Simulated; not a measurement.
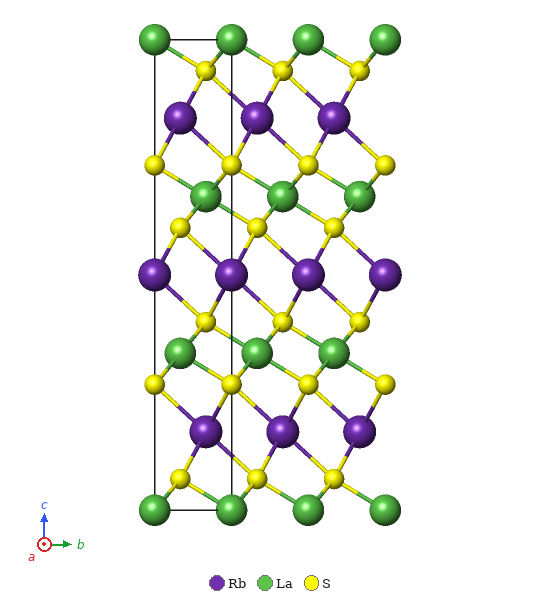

The picture looks along a close-packed row of the hexagonal mesh; c points upwards. Every atom sits on one of the three columns of the mesh; call them A, B, C in the order in which they first turn up. The sequence starts with the first layer at or above the cell's origin.

The compound is RbLaS2 (space group R-3m, No. 166), taken as the end point of a relaxation with DFT PBEsol, scalar-relativistic, plane waves, PAW.

Read off the stacking sequence over one period.

Answer. La(A) – S(B) – Rb(C) – S(A) – La(B) – S(C) – Rb(A) – S(B) – La(C) – S(A) – Rb(B) – S(C) (twelve layers in 22.62 Å).

How are the S layers alone stacked?

Answer. S layers alone: BACBAC, the cubic type.

Which positions between or in the S layers do the other atoms fill?

Answer. Rb: three octahedral sites; La: three octahedral sites in each hexagonal cell.

What short polytype symbol fits?

Answer. Polytype symbol O3, Delmas's symbol (site of Rb and number of slabs in the repeat).

Run time: the PBEsol cell relaxation behind this (4 atoms in its input) needed 26 s of wall time on 4 threads (processor not recorded). The program was a development build.
